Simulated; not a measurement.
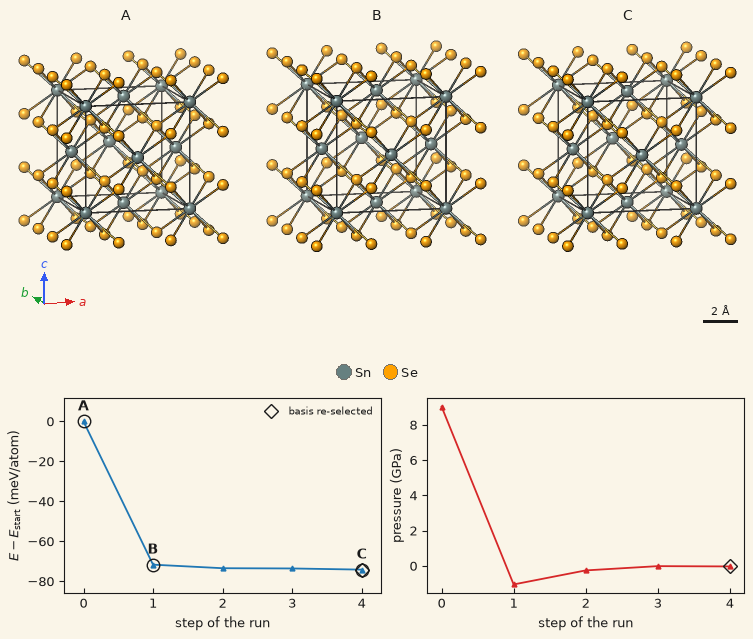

Frames of a relaxation of crystalline SnSe₂ (built on the fluorite type), marked on the history of the run. The picture is a ball-and-stick view of the conventional cell (4 times the calculation's cell), seen slightly off an axis. Lengths and directions refer to the drawn axes.

Level of theory: DFT, PBEsol, plane waves, PAW.

Input
```yaml
crystal:
  lattice:
    - [0.0, 3.2439730379, 3.2439730379]
    - [3.2439730379, 0.0, 3.2439730379]
    - [3.2439730379, 3.2439730379, 0.0]
  atoms:
    - { symbol: Sn, position: [0.0, 0.0, 0.0] }
    - { symbol: Se, position: [0.25, 0.25, 0.25] }
    - { symbol: Se, position: [0.75, 0.75, 0.75] }
kpoints:
  mp_grid: { grid: [6, 6, 6] }
hamiltonian:
  xc: pbesol
scf:
  occupations: { method: fermi_dirac, width: 0.03 }
relax:
  f_tol: 0.01
  cell: {}
  max_steps: 120
```

Command:
```bash
dft run input.yaml --threads 2 --pin off --max-ram 20275MiB --backend cpu --events-out ev --progress --plain --runs-dir out
```

### Describe the path.

The energy falls by 74.1 meV per atom in 3 accepted moves (4 points after the start). All forces vanish by symmetry, so only the cell relaxes. Pressure: 9.04 GPa at the start and −0.03 GPa at the end. The SCF was repeated once at an unchanged geometry on a basis and grid sized afresh for the cell, which shifted the energy by 0.6 meV per atom at most. No atom moves by more than 0.005 Å relative to the cell. The drawn cell changes as follows: a = b = c 6.488 → 6.758 Å (+4.2 %); the volume changes by +13.0 %. Some distances before and after: Sn1–Se2 2.809 → 2.926 Å. The space group stays Fm-3m (No. 225). Cost: 3.5 s on 2 threads of AMD EPYC 7R13 Processor (Zen 3), with other jobs on the host, peak memory 0.59 GiB. Energy changes below include the shifts from bases selected anew. From step 0 to 1: volume +15.3 %, energy −71.6 meV per atom. From step 1 to 4: volume −2.0 %, energy −2.5 meV per atom.
